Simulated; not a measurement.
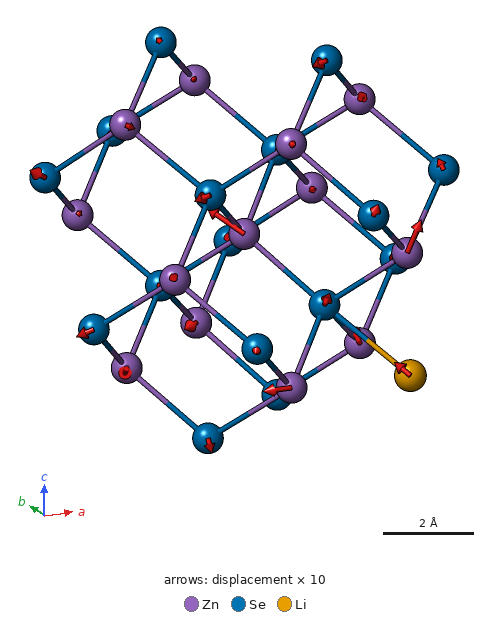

This is a relaxation of a defect cell of composition Zn32Se32Li (cell charge +1). The starting structure is drawn; red arrows show the displacements, magnified 10 times.

The picture is a ball-and-stick view of the atoms within 5.0 Å of the atom that moves most (axes of the cell of the calculation), seen slightly off an axis.

All numbers below come from an electronic-structure code, DFT, PBEsol, PAW, plane waves. Set-up: plane-wave cutoff 420 eV; k-point mesh 1 × 1 × 1; mesh shifted by (0.25, 0.25, 0.25); no spin polarisation; atoms relaxed in a fixed cell; force threshold 0.03 eV/Å; at most 80 steps.

Atoms of which element are displaced furthest, and by how much?

Answer. Zinc: up to 0.10 Å, against 0.07 Å for selenium.

What did the optimiser do to the structure, and how much energy did it gain?

Answer. Over 3 geometry steps the energy falls by 0.424 eV per cell of the calculation. The largest force component goes from 0.65 to 0.03 eV/Å. The largest move is that of a Zn atom, 0.10 Å roughly along [−1 1 1]. By element the largest moves are Zn 0.10 Å, Se 0.07 Å, Li 0.05 Å. The cell stays as it was. Among the contacts that change: Se–Zn 2.408 → 2.501 Å, Se–Zn 2.375 → 2.437 Å, Se–Zn 2.440 → 2.493 Å, Se–Zn 2.488 → 2.443 Å. Among the angles between lasting bonds that change: Se–Zn–Se 111.5° → 107.7°, Zn–Se–Zn 110.5° → 107.2°, Se–Zn–Se 108.8° → 111.5°. The run took 6.5 s on 1 × NVIDIA GB300 Max-Q with 8 threads of Arm Neoverse-V2, peak memory 2.3 GiB.

Limits of the set-up: the cell is charged, on a uniform background, and energies carry no finite-size correction.
